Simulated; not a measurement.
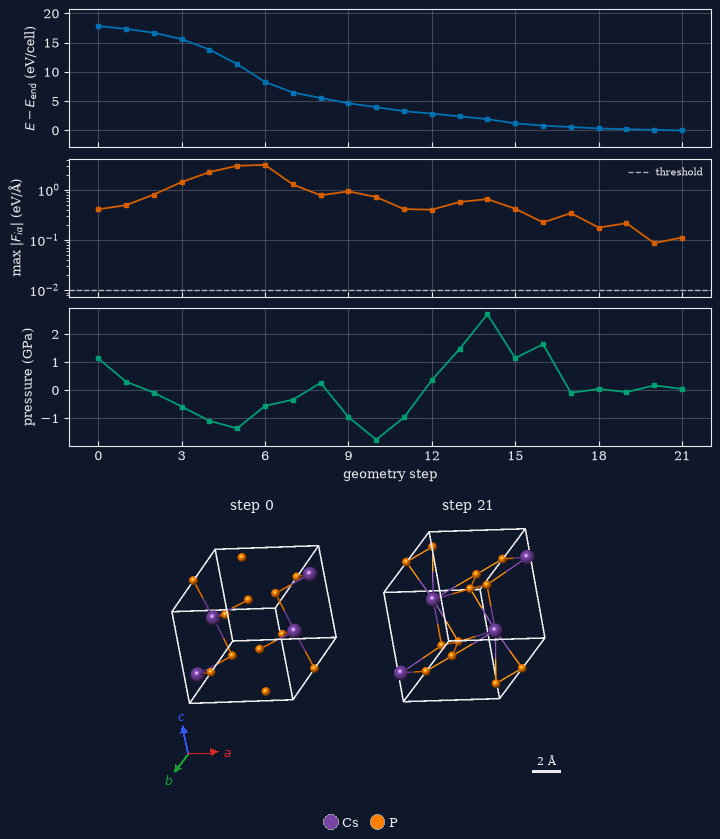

First and last geometry of a relaxation of a crystal of Cs$_{2}$P$_{3}$ (built on the Sc2Se3-15 type type), with the history of the run. Style: ball-and-stick. Shown: the cell of the calculation, from a free direction.

Theory: DFT, PBEsol, plane waves, PAW. Set-up: plane-wave cutoff 420 eV; k-point mesh 4 × 4 × 4; occupations fermi dirac; smearing width 0.03 eV; no spin polarisation; cell and atoms relaxed; force threshold 0.01 eV/Å; at most 120 steps.

Question: What do the curves and the structures tell?

Answer: The run was cut off at its time limit before the relaxation converged, so the last structure is only a point on the way. After 21 geometry steps the energy has fallen by 17.855 eV per cell of the calculation. The largest force component goes from 0.41 to 0.11 eV/Å. Pressure: 1.13 GPa at the start and 0.05 GPa at the end. The largest moves relative to the cell, 2.62 Å, are those of P atoms. Largest moves by element: P 2.62 Å, Cs 0.86 Å. Cell: a = b 7.625 → 7.152 Å (−6.2 %), c 7.590 → 9.102 Å (+19.9 %), α 99.8° → 101.3°, β 99.8° → 101.3°, γ 119.2° → 125.1°. Volume −4.8 %. Some distances before and after: Cs–P 3.071 → 6.207 Å, P–P 4.516 → 2.087 Å, P–P 4.425 → 2.231 Å, Cs–P 5.539 → 3.978 Å. New near contacts form: Cs–P (5.44 → 3.94 Å), Cs–P (5.54 → 3.98 Å), P–P (4.52 → 2.09 Å). Near contacts open: Cs–P (3.07 → 6.21 Å). Bond angles that change, for instance: Cs–P–Cs 175.2° → 89.2°, P–Cs–P 177.0° → 109.8°, P–Cs–P 86.5° → 146.3°. The space group stays C2/c (No. 15).

```json
{"step": "0", "E − E(0), meV/atom": "0.00", "largest force component, eV/Å": "0.4126", "pressure, GPa": "1.13", "volume, Å³/atom": "36.250"}
{"step": "1", "E − E(0), meV/atom": "-48.33", "largest force component, eV/Å": "0.4991", "pressure, GPa": "0.31", "volume, Å³/atom": "36.545"}
{"step": "2", "E − E(0), meV/atom": "-114.41", "largest force component, eV/Å": "0.8137", "pressure, GPa": "-0.09", "volume, Å³/atom": "35.930"}
{"step": "3", "E − E(0), meV/atom": "-224.17", "largest force component, eV/Å": "1.4450", "pressure, GPa": "-0.58", "volume, Å³/atom": "35.674"}
{"step": "4", "E − E(0), meV/atom": "-401.98", "largest force component, eV/Å": "2.2774", "pressure, GPa": "-1.09", "volume, Å³/atom": "35.343"}
{"step": "5", "E − E(0), meV/atom": "-652.60", "largest force component, eV/Å": "3.0580", "pressure, GPa": "-1.36", "volume, Å³/atom": "34.932"}
{"step": "6", "E − E(0), meV/atom": "-956.64", "largest force component, eV/Å": "3.1743", "pressure, GPa": "-0.56", "volume, Å³/atom": "34.543"}
{"step": "7", "E − E(0), meV/atom": "-1136.58", "largest force component, eV/Å": "1.2909", "pressure, GPa": "-0.34", "volume, Å³/atom": "36.189"}
{"step": "8", "E − E(0), meV/atom": "-1229.65", "largest force component, eV/Å": "0.7857", "pressure, GPa": "0.26", "volume, Å³/atom": "36.567"}
{"step": "9", "E − E(0), meV/atom": "-1320.08", "largest force component, eV/Å": "0.9416", "pressure, GPa": "-0.96", "volume, Å³/atom": "36.419"}
{"step": "10", "E − E(0), meV/atom": "-1387.01", "largest force component, eV/Å": "0.7251", "pressure, GPa": "-1.76", "volume, Å³/atom": "35.777"}
{"step": "11", "E − E(0), meV/atom": "-1455.48", "largest force component, eV/Å": "0.4159", "pressure, GPa": "-0.97", "volume, Å³/atom": "33.067"}
{"step": "12", "E − E(0), meV/atom": "-1497.14", "largest force component, eV/Å": "0.4057", "pressure, GPa": "0.36", "volume, Å³/atom": "30.962"}
{"step": "13", "E − E(0), meV/atom": "-1545.47", "largest force component, eV/Å": "0.5775", "pressure, GPa": "1.47", "volume, Å³/atom": "30.077"}
{"step": "14", "E − E(0), meV/atom": "-1591.44", "largest force component, eV/Å": "0.6596", "pressure, GPa": "2.71", "volume, Å³/atom": "30.302"}
{"step": "15", "E − E(0), meV/atom": "-1664.47", "largest force component, eV/Å": "0.4233", "pressure, GPa": "1.14", "volume, Å³/atom": "32.179"}
{"step": "16", "E − E(0), meV/atom": "-1702.13", "largest force component, eV/Å": "0.2257", "pressure, GPa": "1.64", "volume, Å³/atom": "33.320"}
{"step": "17", "E − E(0), meV/atom": "-1726.94", "largest force component, eV/Å": "0.3460", "pressure, GPa": "-0.09", "volume, Å³/atom": "35.795"}
{"step": "18", "E − E(0), meV/atom": "-1750.61", "largest force component, eV/Å": "0.1781", "pressure, GPa": "0.04", "volume, Å³/atom": "35.600"}
{"step": "19", "E − E(0), meV/atom": "-1764.69", "largest force component, eV/Å": "0.2182", "pressure, GPa": "-0.07", "volume, Å³/atom": "35.589"}
{"step": "20", "E − E(0), meV/atom": "-1775.27", "largest force component, eV/Å": "0.0872", "pressure, GPa": "0.17", "volume, Å³/atom": "35.043"}
{"step": "21", "E − E(0), meV/atom": "-1785.46", "largest force component, eV/Å": "0.1127", "pressure, GPa": "0.05", "volume, Å³/atom": "34.510"}
```

Run time: the PBEsol relaxation behind this (10 atoms in its input) was stopped at its time limit after 5.7 min of wall time on 4 threads of Intel Xeon at 2.5 GHz (Skylake/Cascade Lake), with a peak memory of 1 GiB. Command: `dft run input.yaml --threads 4 --pin off --max-ram 4608MiB --backend cpu --events-out ev --progress --plain --runs-dir out`. The host was shared, and the program was a development build.
